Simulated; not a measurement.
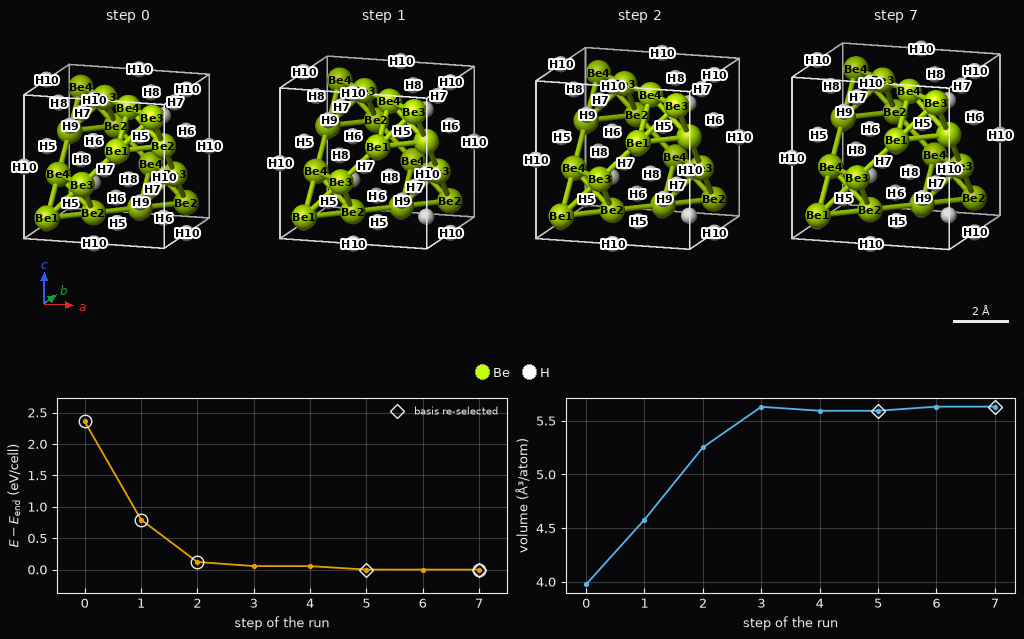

Frames of a relaxation of crystalline Be2H3 (a generated structure, set up in Fd-3m) (coarse preliminary run), marked on the history of the run. The picture is a ball-and-stick view of the conventional cell (4 times the calculation's cell), seen slightly off an axis. Lengths and directions refer to the drawn axes.

Computed with DFT PBE, scalar-relativistic, plane waves, PAW. (plane-wave cutoff 420 eV; k-point mesh 6 × 6 × 6; occupations gaussian; smearing width 0.1 eV; no spin polarisation; cell and atoms relaxed; force threshold 0.04 eV/Å; at most 70 steps)

What happens along the run?

No atom moves by more than 0.005 Å relative to the cell. The volume changes by +41.7 %, with a = b = c 5.418 → 6.085 Å (+12.3 %). Some distances before and after: Be1–Be2 1.916 → 2.151 Å. The space group stays Fd-3m (No. 227). After 5 accepted moves (7 points after the start) the energy has fallen by 2.359 eV per cell of the calculation. All forces vanish by symmetry, so only the cell relaxes. The pressure goes from 58.71 to 0.02 GPa. At 2 points the geometry stayed and the basis and grid were re-selected for the new cell (energy shift of 54.6 meV per cell of the calculation at most each time). Cost: 6.7 s on 1 thread of Arm Neoverse V2, with other jobs on the host, peak memory 0.3 GiB. Energy changes below include the shifts from bases selected anew. From step 0 to 1: volume +15.2 %, energy −1.563 eV per cell of the calculation. From step 1 to 2: volume +14.7 %, energy −0.674 eV per cell of the calculation. From step 2 to 7: volume +7.2 %, energy −0.122 eV per cell of the calculation.

```tsv
step	E − E(0), meV/atom	pressure, GPa	volume, Å³/atom	note
0	0.00	58.71	3.976	
1	-156.30	27.44	4.579	
2	-223.72	6.92	5.252	
3	-230.27	-0.65	5.630	
4	-230.38	-0.01	5.594	
5	-235.84	0.68	5.594	same geometry, new basis
6	-235.87	0.02	5.632	
7	-235.91	0.02	5.632	same geometry, new basis
```
